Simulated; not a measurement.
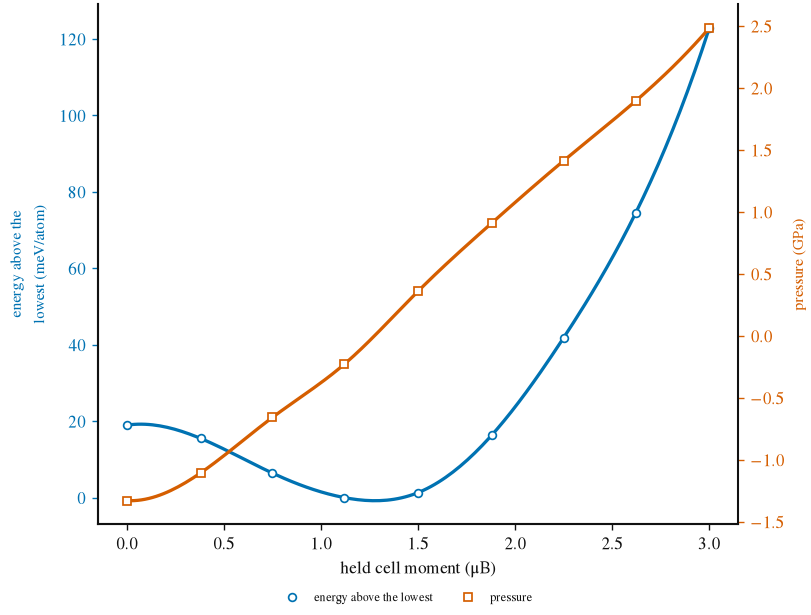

Plotted: energy above the lowest and pressure against held cell moment for CoSn₃, space group Pm-3m (No. 221) (cell built by us, not taken from a database).

Structure:
```yaml
crystal:
  lattice:
    - [4.39766, 0.00000, 0.00000]
    - [0.00000, 4.39766, 0.00000]
    - [0.00000, 0.00000, 4.39766]
  atoms:
    - { symbol: Sn, position: [0.00000, 0.50000, 0.50000] }
    - { symbol: Sn, position: [0.50000, 0.00000, 0.50000] }
    - { symbol: Sn, position: [0.50000, 0.50000, 0.00000] }
    - { symbol: Co, position: [0.00000, 0.00000, 0.00000] }
```

Method: fixed-spin-moment curve at fixed atoms: the total collinear moment of the cell is held, energies count from the lowest point of the curve, pressure is positive in compression; plane-wave DFT of a periodic cell. Level: PBEsol, collinear spin.

```
                setting        value
            cell charge          0 e
exact exchange fraction            0
             potentials  PAW default
            wave cutoff       420 eV
                 k mesh     10x10x10
                k shift         none
        occupation rule     Gaussian
       occupation width       0.1 eV
```

### At which held cell moment is the energy above the lowest least?

The lowest computed point is at held cell moment 1.12 μB (0 meV/atom).

### How does the pressure vary with held cell moment?

It rises from −1.330 GPa at held cell moment 0.00 μB to 2.484 GPa at 3.00 μB, and changes sign near 1.27 μB.

Limits of the calculation: one run started without moments.

Time and hardware: 9 timed runs behind this (PBEsol single point; inputs of 4 atoms) needed 14 to 33 s of wall time each (median 26 s), on one thread of Intel Xeon Platinum 8375C (Ice Lake). Launch command: `dft run input.yaml --threads 1 --pin off --max-ram 2560MiB --backend cpu --events-out ev --progress --plain --runs-dir out`. The hosts were shared, and the program was a development build.
